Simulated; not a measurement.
# What a change does: single-point calculation on WSe

System: WSe (Pm-3m, 2 atoms in the cell).
Method of the first run: DFT r2SCAN+U, scalar-relativistic, plane waves, PAW, Ueff = 6.2 eV on W d, no spin polarisation.

The structure was built on a prototype by a generator; it need not be a known phase. Text and figures count atoms from 1; the logs count them from 0 in places.

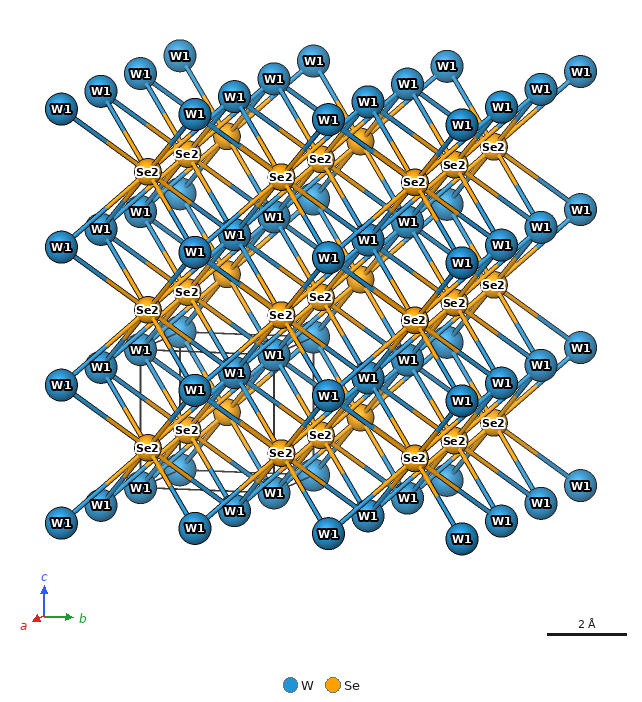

Fig. 1: The structure as given in the input (ball-and-stick view of the cell of the calculation, repeated 3 × 3 × 3, seen slightly off an axis; atoms are numbered from 1 in the order of the input). An atom can appear more than once, as a periodic image.

Input file, the first run:
```yaml
crystal:
  lattice:
    - [3.5370995249, 0.0, 0.0]
    - [0.0, 3.5370995249, 0.0]
    - [0.0, 0.0, 3.5370995249]
  atoms:
    - { symbol: W, position: [0.0, 0.0, 0.0] }
    - { symbol: Se, position: [0.5, 0.5, 0.5] }
basis:
  ecutwfc: 500
kpoints:
  mp_grid: { grid: [12, 12, 12] }
hamiltonian:
  xc: r2scan
  hubbard: { sites: [{ species: W, l: d, u_eff: 6.2 }] }
scf:
  occupations: { method: gaussian, width: 0.1 }
output:
  forces: true
  stress: true
  eigenvalues: true
```

Command:
```bash
dft run input.yaml --threads 1 --pin off --max-ram 2560MiB --backend cpu --events-out ev --progress --plain --runs-dir out
```

Hardware: 1 thread of Intel Xeon @ 2.50GHz (Skylake/Cascade Lake), 189 GiB of memory available, shared host.

Output, shortened to warnings, some set-up lines, iterations and results (the first run):
```
Basis set: ecut = 500 eV, 1141 PW (Γ), exchange–correlation on 108×108×108 points (64 copies of the dense FFT grid, shifted against one another)
Symmetry: 48 space group operations
k-points: 84 of 1728
Initial density: superposition of atomic densities (chi_scale 0.1, normalization cell, long waves kept (reshape's long-wave potential 0.00 eV rms))
[...]
SCF iter   1: F=—  HF=-15864.223531 eV  |F-HF|=—  |Δ(HF+E_count)|=         —  Δρ=2.55e-2  dr2=2.94e-1  dr2_τ=6.94e-3  ethr=9.83e-4  ⟨swp⟩=1.0  Hψ=8617  notcnv=0
SCF iter   2: F=—  HF=-15864.583387 eV  |F-HF|=—  |Δ(HF+E_count)|=   3.60e-1  Δρ=2.24e-2  dr2=1.10e-1  dr2_τ=1.47e-2  ethr=9.80e-4  ⟨swp⟩=2.0  Hψ=2191  notcnv=0
SCF iter   3: F=—  HF=-15865.319158 eV  |F-HF|=—  |Δ(HF+E_count)|=   7.36e-1  Δρ=3.91e-2  dr2=2.03e-1  dr2_τ=2.29e-2  ethr=3.66e-4  ⟨swp⟩=2.0  Hψ=2601  notcnv=0  defer=9  …
SCF iter   4: F=—  HF=-15865.086052 eV  |F-HF|=—  |Δ(HF+E_count)|=   2.33e-1  Δρ=3.14e-2  dr2=1.32e-1  dr2_τ=1.63e-2  ethr=3.66e-4  ⟨swp⟩=1.1  Hψ=1878  notcnv=0  defer=3
SCF iter   5: F=—  HF=-15866.010187 eV  |F-HF|=—  |Δ(HF+E_count)|=   9.24e-1  Δρ=4.76e-2  dr2=3.12e-1  dr2_τ=2.91e-2  ethr=3.66e-4  ⟨swp⟩=2.4  Hψ=2657  notcnv=0  defer=3
[...]
SCF 1 converged in 26 iterations: F = -15864.074746 eV  dr2 = 1.44e-8
[...]
SCF iter   4: F=—  HF=-15867.713941 eV  |F-HF|=—  |Δ(HF+E_count)|=   6.19e-4  Δρ=9.13e-4  dr2=1.92e-4  dr2_τ=1.51e-5  ethr=4.81e-6  ⟨swp⟩=2.2  Hψ=3133  notcnv=0  defer=31
SCF iter   5: F=—  HF=-15867.714085 eV  |F-HF|=—  |Δ(HF+E_count)|=   1.43e-4  Δρ=1.69e-4  dr2=1.20e-5  dr2_τ=6.61e-7  ethr=6.40e-7  ⟨swp⟩=2.8  Hψ=2962  notcnv=0  defer=31
SCF iter   6: F=—  HF=-15867.714094 eV  |F-HF|=—  |Δ(HF+E_count)|=   9.18e-6  Δρ=3.45e-5  dr2=3.81e-7  dr2_τ=1.80e-8  ethr=4.01e-8  ⟨swp⟩=2.0  Hψ=2218  notcnv=0  defer=31
SCF iter   7: F=-15867.714094 eV  HF=-15867.714094 eV  |F-HF|=3.06e-8  |Δ(HF+E_count)|=   2.05e-7  Δρ=8.17e-6  dr2=2.49e-8  dr2_τ=6.55e-10  ethr=3.33e-10  ⟨swp⟩=7.6  Hψ=8385  …
SCF 2 converged in 7 iterations: F = -15867.714094 eV  dr2 = 2.49e-8
The result is that of the SCF that stage 1 started: 3.6 eV lower in free energy than the state whose close was followed first; 26 iterations were spent on what was left
SCF converged after 7 iterations
Free energy (F): -15867.714094 eV
Harris-Foulkes:  -15867.714094 eV  (|F-HF|=3.06e-8)
Internal energy: -15867.714003 eV  (E = F + TS)
E sigma→0 (E₀):  -15867.714049 eV
Entropy (-TS):   -0.000091 eV (-0.045 meV/atom)
Fermi energy:    12.517123 eV
--- Per-component energies (eV) ---
  E_band       = -550.777678
  E_kinetic    = 566.341239
  E_local      = -3030.230883  (includes V_loc(G=0)·N_el)
  E_nonlocal   = -590.086457
  E_hartree    = 1390.881749
  E_xc         = -343.288425
  E_vxc        = -358.356352  (∫ρ·V_xc dr)
  E_hubbard    = 2.312125  (on-site DFT+U / exact-exchange correction)
  E_vhub       = -9.721111  (the Hubbard potential's part of the band-sum identity)
  E_paw        = -10519.531266  (= ΣΔE_a)
  E_vpaw       = 71.963927  (= ΣTr[D̂ρ^β])
  E_aug_tail   = -0.000256  (compensation charges beyond the density's cutoff)
  E_vtau       = 17.547561  (kinetic-family band-sum trace: ∫τ·v_τ [+ j·A + Jᵃ·Aᵃ] dr)
  E_ewald      = -3341.759112
  E_core_change = -2.352719  (= ΣΔE_core)
  E_smearing   = -0.000091  (= −TS)
  E_closure    = 0.000000  (closes the sum)
  Σ components = -15867.714094   (vs F -15867.714094, Δ=0.00e0)
--- Forces (eV/Å), atoms counted from 1 ---
  atom   1  W      0.00000000    -0.00000000     0.00000000
  atom   2  Se     0.00000000    -0.00000000     0.00000000
  max |Σ_I F_I| component: 3.62e-31 eV/Å
--- Stress (GPa, compression-positive) ---
       -8.425814       0.000000       0.000000
       -0.000000      -8.425814       0.000000
        0.000000      -0.000000      -8.425814
  P = ⅓ Tr σ = -8.4258 GPa (-84.258 kbar)
Occupation matrices written to [file]
```

The input of the second run differs as follows (lines with − go, lines with + come):
```diff
-    - [3.5370995249, 0.0, 0.0]
-    - [0.0, 3.5370995249, 0.0]
-    - [0.0, 0.0, 3.5370995249]
+    - [3.7377301953, 0.0, 0.0]
+    - [0.0, 3.7377301953, 0.0]
+    - [0.0, 0.0, 3.7377301953]
```

What does this change do to the results?

With the same functional and potentials, the second run lies 286.6 meV per atom higher. The pressure goes from −8.43 to −13.57 GPa. The volume per atom goes from 22.13 to 26.11 Å³. The plane waves at Γ go from 1141 to 1357.

Output, shortened to warnings, some set-up lines, iterations and results (the second run):
```
Basis set: ecut = 500 eV, 1357 PW (Γ), exchange–correlation on 120×120×120 points (64 copies of the dense FFT grid, shifted against one another)
Symmetry: 48 space group operations
k-points: 84 of 1728
Initial density: superposition of atomic densities (chi_scale 0.1, normalization cell, long waves kept (reshape's long-wave potential 0.00 eV rms))
[...]
SCF iter   1: F=—  HF=-15862.752411 eV  |F-HF|=—  |Δ(HF+E_count)|=         —  Δρ=2.69e-2  dr2=6.14e-1  dr2_τ=1.55e-2  ethr=2.05e-3  ⟨swp⟩=1.0  Hψ=8597  notcnv=0
SCF iter   2: F=—  HF=-15863.036394 eV  |F-HF|=—  |Δ(HF+E_count)|=   2.84e-1  Δρ=2.53e-2  dr2=1.62e-1  dr2_τ=2.85e-2  ethr=2.05e-3  ⟨swp⟩=2.0  Hψ=2093  notcnv=0
SCF iter   3: F=—  HF=-15864.123477 eV  |F-HF|=—  |Δ(HF+E_count)|=    1.09e0  Δρ=5.25e-2  dr2=4.42e-1  dr2_τ=6.30e-2  ethr=5.39e-4  ⟨swp⟩=2.0  Hψ=2534  notcnv=0  defer=6  …
SCF iter   4: F=—  HF=-15863.461674 eV  |F-HF|=—  |Δ(HF+E_count)|=   6.62e-1  Δρ=3.78e-2  dr2=2.41e-1  dr2_τ=3.36e-2  ethr=5.39e-4  ⟨swp⟩=1.9  Hψ=2023  notcnv=0  defer=1
SCF iter   5: F=—  HF=-15862.914551 eV  |F-HF|=—  |Δ(HF+E_count)|=   5.47e-1  Δρ=1.82e-2  dr2=1.27e-1  dr2_τ=8.39e-3  ethr=5.39e-4  ⟨swp⟩=2.0  Hψ=3454  notcnv=0
[...]
SCF 1 converged in 14 iterations: F = -15862.701510 eV  dr2 = 6.83e-10
[...]
SCF iter   5: F=—  HF=-15867.140974 eV  |F-HF|=—  |Δ(HF+E_count)|=   1.88e-4  Δρ=2.54e-4  dr2=3.56e-5  dr2_τ=9.58e-7  ethr=1.27e-6  ⟨swp⟩=2.0  Hψ=2841  notcnv=0  defer=225
SCF iter   6: F=—  HF=-15867.140989 eV  |F-HF|=—  |Δ(HF+E_count)|=   1.50e-5  Δρ=6.94e-5  dr2=2.32e-6  dr2_τ=3.70e-7  ethr=1.19e-7  ⟨swp⟩=2.0  Hψ=2149  notcnv=0  defer=225
SCF iter   7: F=—  HF=-15867.140992 eV  |F-HF|=—  |Δ(HF+E_count)|=   3.25e-6  Δρ=2.17e-5  dr2=2.62e-7  dr2_τ=5.96e-9  ethr=7.73e-9  ⟨swp⟩=2.0  Hψ=2187  notcnv=0  defer=225
SCF iter   8: F=-15867.140992 eV  HF=-15867.140992 eV  |F-HF|=2.34e-9  |Δ(HF+E_count)|=   1.46e-7  Δρ=2.10e-6  dr2=1.55e-9  dr2_τ=1.22e-10  ethr=3.33e-10  ⟨swp⟩=8.3  Hψ=8412  …
SCF 2 converged in 8 iterations: F = -15867.140992 eV  dr2 = 1.55e-9
The result is that of the SCF that stage 1 started: 4.4 eV lower in free energy than the state whose close was followed first; 14 iterations were spent on what was left
SCF converged after 8 iterations
Free energy (F): -15867.140992 eV
Harris-Foulkes:  -15867.140992 eV  (|F-HF|=2.34e-9)
Internal energy: -15867.140818 eV  (E = F + TS)
E sigma→0 (E₀):  -15867.140905 eV
Entropy (-TS):   -0.000174 eV (-0.087 meV/atom)
Fermi energy:    9.855433 eV
--- Per-component energies (eV) ---
  E_band       = -625.504673
  E_kinetic    = 561.449073
  E_local      = -3309.878525  (includes V_loc(G=0)·N_el)
  E_nonlocal   = -589.649884
  E_hartree    = 1494.348566
  E_xc         = -340.726188
  E_vxc        = -354.727142  (∫ρ·V_xc dr)
  E_hubbard    = 1.760230  (on-site DFT+U / exact-exchange correction)
  E_vhub       = -10.391983  (the Hubbard potential's part of the band-sum identity)
  E_paw        = -10519.708076  (= ΣΔE_a)
  E_vpaw       = 71.531538  (= ΣTr[D̂ρ^β])
  E_aug_tail   = -0.000257  (compensation charges beyond the density's cutoff)
  E_vtau       = 17.465680  (kinetic-family band-sum trace: ∫τ·v_τ [+ j·A + Jᵃ·Aᵃ] dr)
  E_ewald      = -3162.383038
  E_core_change = -2.352719  (= ΣΔE_core)
  E_smearing   = -0.000174  (= −TS)
  E_closure    = -0.000000  (closes the sum)
  Σ components = -15867.140992   (vs F -15867.140992, Δ=0.00e0)
--- Forces (eV/Å), atoms counted from 1 ---
  atom   1  W     -0.00000000     0.00000000     0.00000000
  atom   2  Se     0.00000000     0.00000000     0.00000000
  max |Σ_I F_I| component: 6.57e-31 eV/Å
--- Stress (GPa, compression-positive) ---
      -13.569654       0.000000       0.000000
        0.000000     -13.569654       0.000000
        0.000000       0.000000     -13.569654
  P = ⅓ Tr σ = -13.5697 GPa (-135.697 kbar)
Occupation matrices written to [file]
```

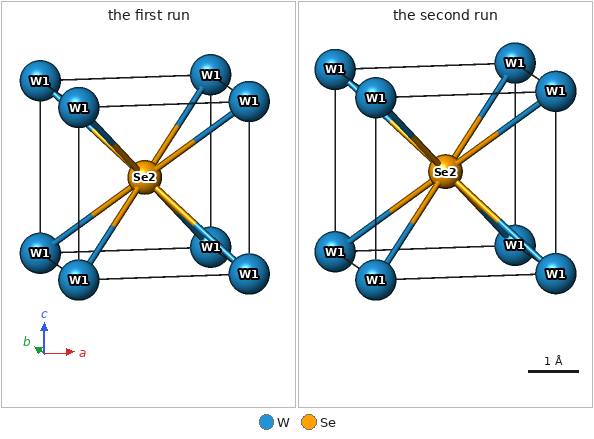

Fig. 2: The two input geometries at one scale (ball-and-stick view of the cell of the calculation, seen slightly off an axis). No atom moves by more than 0.005 Å relative to the cell. Cell: a = b = c 3.537 → 3.738 Å (+5.7 %). Volume +18.0 %. Among the contacts that change: W1–Se2 3.063 → 3.237 Å.

The two runs side by side:

| quantity | the first run | the second run |
| --- | --- | --- |
| outcome | converged | converged |
| free energy per atom (eV) | −7933.8570 | −7933.5705 |
| pressure (GPa) | −8.43 | −13.57 |
| volume per atom (Å³) | 22.13 | 26.11 |
| largest force (eV/Å) | 0.000 | 0.000 |
| irreducible k-points | 84 | 84 |
| plane waves at Γ | 1141 | 1357 |
| wall time (shared host) | 2.2 min | 2.1 min |

For both runs: Warnings: a screening estimate came out negative during mixing. Spin–orbit coupling is left out, which matters for W. For the first run: The cell is under a tension of 8.4 GPa at this level, so it is not at its volume of zero pressure. For the second run: The cell is under a tension of 13.6 GPa at this level, so it is not at its volume of zero pressure.
